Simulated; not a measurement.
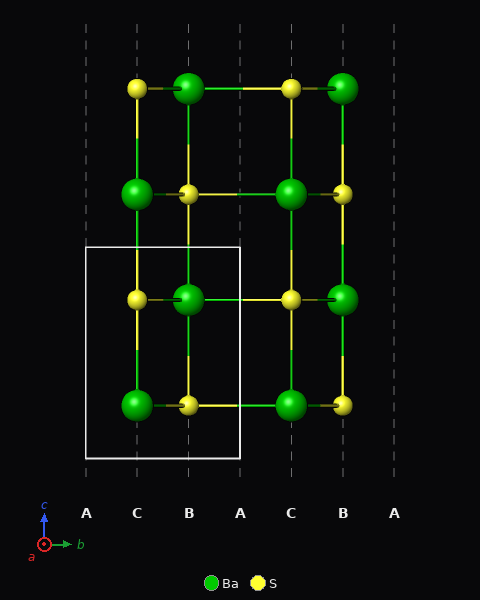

Projection along an edge of the hexagonal mesh, stacking direction c upwards. The dashed lines mark the three columns A (0, 0), B (1/3, 2/3) and C (2/3, 1/3). The sequence starts with the first layer at or above the cell's origin.

BaS: the end point of a relaxation with DFT, PBE, PAW with the program's default frozen-core files, scalar-relativistic; the starting structure was generated, so it need not be a known form of this composition.

Question: Read off the stacking sequence over one period.

Answer: S(B)+Ba(C) – Ba(B)+S(C) (two layers in 6.38 Å).

Heights of the layers:

| layer | atoms (column) | height (Å) | to next (Å) |
| --- | --- | --- | --- |
| 1 | S(B)+Ba(C) | 1.60 | 3.19 |
| 2 | Ba(B)+S(C) | 4.79 | 3.19 |

The run behind this (4 atoms in its input) took 2.4 min of wall time on one thread (processor not recorded). The program was a development build.
